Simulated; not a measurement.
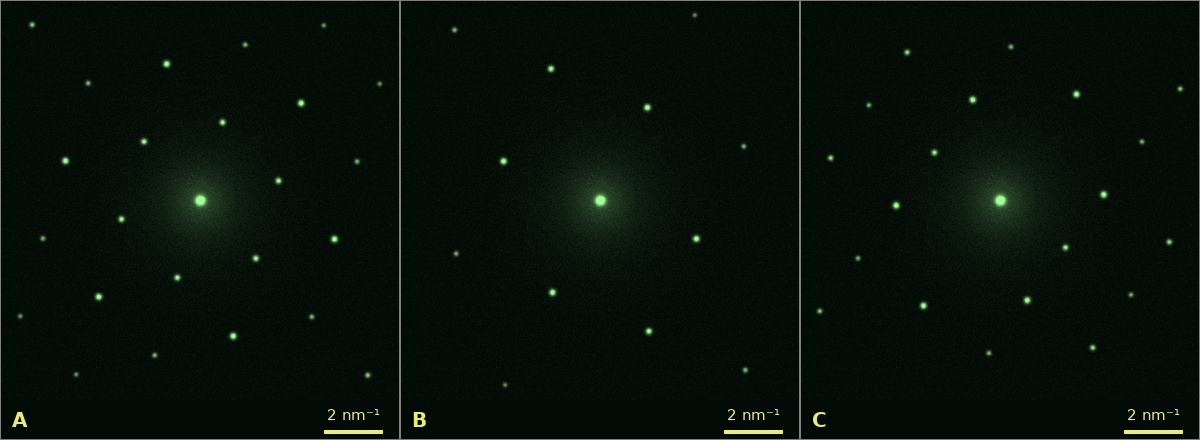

Kinematic zone-axis patterns, calculated for 200 keV electrons with B = 0.5 Å².

All three come from Te, space group P6_3/mmc (No. 194), a = 4.08 Å, c = 4.38 Å (hexagonal axes). Structure: the geometry relaxed with DFT PBE, scalar-relativistic, plane waves, PAW; the starting structure was generated, so it need not be a known form of this composition.

**Assign the zone axes [001], [100], [211] to A, B and C.**

A is [001]: hexagonal net of 1 -1 0 at d = 3.53 Å and 1 0 0 at d = 3.53 Å, at 60.0°. B is [211]: centred rectangular net of -1 1 1 at d = 2.75 Å and 0 -1 1 at d = 2.75 Å, at 84.8°. C is [100]: rectangular net of 0 0 1 (itself extinct) at d = 4.38 Å and 0 1 0 at d = 3.53 Å, at 90.0°.

Run time: the PBE cell relaxation behind this (2 atoms in its input) took 39 s of wall time on one thread (processor not recorded). The program was a development build.
